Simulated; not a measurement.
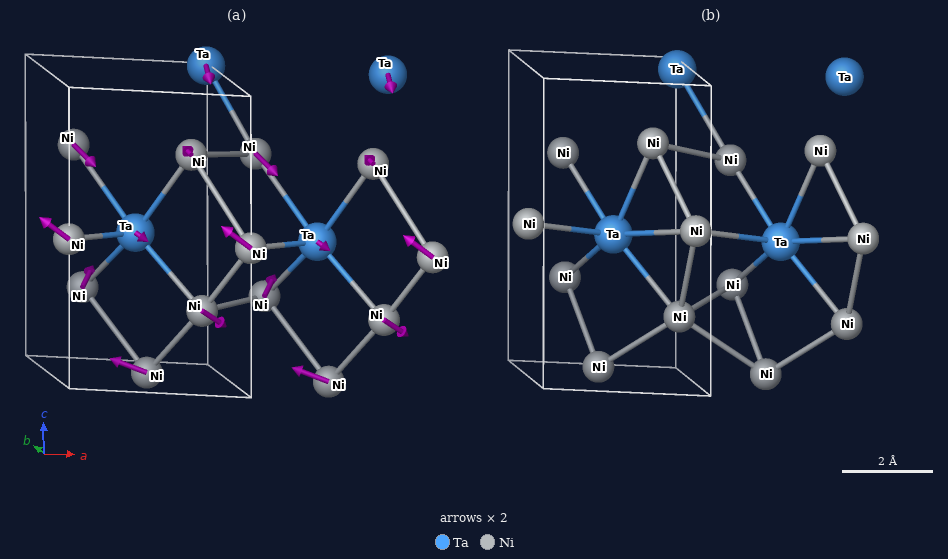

The structure of a crystal of TaNi₃ (a generated structure, set up in P1) (coarse preliminary run) before (left) and after (right) a relaxation, at one scale. The purple arrows give the displacements (the part carried along by the change of the cell is left out), magnified 2 times.

Style: ball-and-stick. Shown: the cell of the calculation, repeated 2 × 1 × 1 with one cell outlined, slightly off an axis.

These are results of DFT PBE, scalar-relativistic, plane waves, PAW, not measurements. Settings: plane-wave cutoff 420 eV; k-point mesh 6 × 6 × 4; occupations gaussian; smearing width 0.2 eV; no spin polarisation; cell and atoms relaxed; force threshold 0.025 eV/Å; at most 60 steps.

Q: Describe what moved and what it gained.

A: The run was cut off at its time limit before the relaxation converged, so the last structure is only a point on the way. Over 3 geometry steps the energy falls by 469 meV per atom. Largest force component: 3.2 eV/Å at the start, 1.3 eV/Å at the end. The pressure goes from 7.13 to −2.87 GPa. The largest move relative to the cell is that of a Ni atom, 0.46 Å along [2 −3 −1]. By element the largest moves are Ni 0.46 Å, Ta 0.31 Å. The drawn cell changes as follows: a 4.110 → 3.774 Å (−8.2 %), b 4.195 → 4.203 Å (+0.2 %), c 6.873 → 7.117 Å (+3.6 %), α 89.6° → 92.9°, β 91.9° → 91.5°, γ 109.7° → 105.7°; the volume changes by −2.8 %. Among the contacts that change: Ni–Ni 3.388 → 2.476 Å, Ni–Ta 3.564 → 2.835 Å, Ni–Ta 3.219 → 2.697 Å, Ni–Ta 3.035 → 2.583 Å. New near contacts form: Ni–Ni (3.39 → 2.48 Å). Bond angles that change, for instance: Ni–Ni–Ni 176.4° → 139.5°, Ni–Ni–Ni 177.3° → 144.2°, Ta–Ni–Ni 90.3° → 120.5°. The space group stays P1 (No. 1). The run took 9.5 min on 1 thread of Intel(R) Xeon(R) Processor @ 2.70GHz, with other jobs on the host, peak memory 0.77 GiB.
